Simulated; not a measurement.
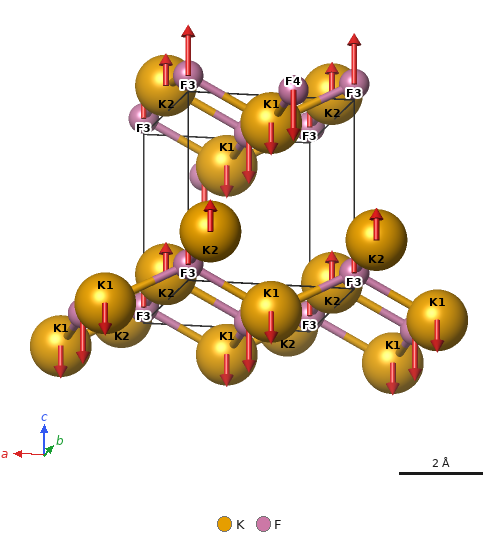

This is a relaxation of a crystal of KF (a generated structure, set up in Pmmn) (coarse preliminary run). The starting structure is drawn; red arrows show the displacements (the part carried along by the change of the cell is left out), 2 times their true length.

Style: ball-and-stick. Shown: the cell of the calculation, from a free direction.

Method: DFT PBE, scalar-relativistic, plane waves, PAW.

Input
```yaml
crystal:
  lattice:
    - [4.12860668, 0.0, 0.0]
    - [0.0, 4.78893983, 0.0]
    - [0.0, 0.0, 4.69155091]
  atoms:
    - { symbol: K, position: [0.5, 0.0, 0.85539628] }
    - { symbol: K, position: [0.0, 0.5, 0.14460372] }
    - { symbol: F, position: [0.0, 0.0, 0.08416195] }
    - { symbol: F, position: [0.5, 0.5, 0.91583805] }
basis:
  ecutwfc: 420
kpoints:
  mp_grid: { grid: [4, 4, 4] }
hamiltonian:
  xc: pbe
scf:
  occupations: { method: gaussian, width: 0.1 }
  lower_state_search: "off"
output:
  forces: true
  stress: true
  eigenvalues: true
relax:
  adjacent_minimum: "off"
  f_tol: 0.04
  max_steps: 70
  cell: { stress_tol: 0.4 }
```

Launched with:
```bash
dft run input.yaml --threads 1 --pin off --max-ram 2560MiB --backend cpu --events-out ev --progress --plain --runs-dir out
```

### Atoms of which element are displaced furthest, and by how much?

Fluorine: up to 0.64 Å, against 0.40 Å for potassium.

### What did the optimiser do to the structure, and how much energy did it gain?

Over 7 accepted moves (9 points after the start) the energy falls by 1.119 eV per cell of the calculation. Largest force component: 1.1 eV/Å at the start, 0.00094 eV/Å at the end. The pressure goes from 8.31 to 0.10 GPa. At 2 points the geometry stayed and the basis and grid were re-selected for the new cell (energy shift of 21.2 meV per cell of the calculation at most each time). The largest moves relative to the cell, 0.64 Å, are those of F3 and F4. F4 goes along −c. Largest moves by element: F 0.64 Å, K 0.40 Å. Cell: a 4.129 → 3.837 Å (−7.1 %), b 4.789 → 5.389 Å (+12.5 %), c 4.692 → 3.839 Å (−18.2 %). Volume −14.4 %. Some distances before and after: K1–F3 4.166 → 2.714 Å, K1–F3 (another image) 2.327 → 2.714 Å, K1–K2 3.440 → 3.824 Å, K1–F4 2.411 → 2.694 Å. New near contacts form, among them: K1–F3 (4.17 → 2.71 Å), K2–F4 (4.17 → 2.71 Å). Among the angles between lasting bonds that change: K2–F4–K2 125.1° → 90.0°, F3–K1–F3 125.1° → 90.0°, F4–K1–F4 166.5° → 180.0°. Within 0.06 Å the space group is Pmmn at the start and Fm-3m at the end; at a tighter tolerance it can be lower.

Timing: the PBE cell relaxation behind this (4 atoms in its input) needed 22 s on one thread of AMD EPYC 7B13 (Zen 3), with a peak memory of 0.4 GiB. The host was shared, and the program was a development build.
